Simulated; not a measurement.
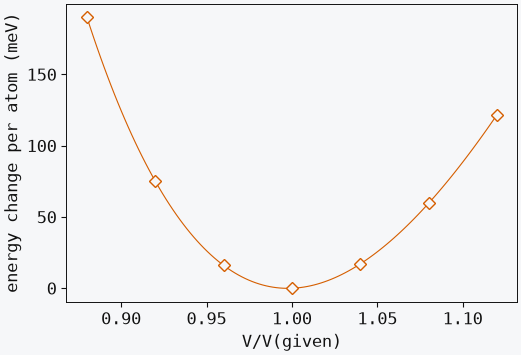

The plot gives the computed energy change per atom against V/V(given).

Method: plane-wave DFT, scalar-relativistic PAW made under PBE with cores redone for the functional, no dispersion; the given relaxed cell is scaled uniformly, energy at zero smearing counts from the unscaled cell, pressure at the given Fermi-Dirac smearing is positive in compression. Level: PBE, no spin polarisation.

Question: For which of these solids was it computed?
A. Ga, P6_3/mmc (No. 194), 19.1 Å³/atom
B. Pt, Pm-3m (No. 221), 18.1 Å³/atom
C. Sb, Pm-3m (No. 221), 30.0 Å³/atom

Answer: B, Pt: energy change per atom from 0 meV to 190 meV, V0 18.06 Å³/atom, B0 185 GPa. The others give: Ga, energy change per atom from 0.00 meV to 52.67 meV, V0 19.09 Å³/atom, B0 47.3 GPa; Sb, energy change per atom from 0 meV to 102 meV, V0 30.26 Å³/atom, B0 52.7 GPa.

Run times: 21 timed runs behind this (PBE equation of state) needed 1.3 to 5.3 s of wall time each (median 2.3 s), on one thread of Intel Xeon Platinum 8259CL (Skylake/Cascade Lake). The hosts were shared, and the program was a development build.
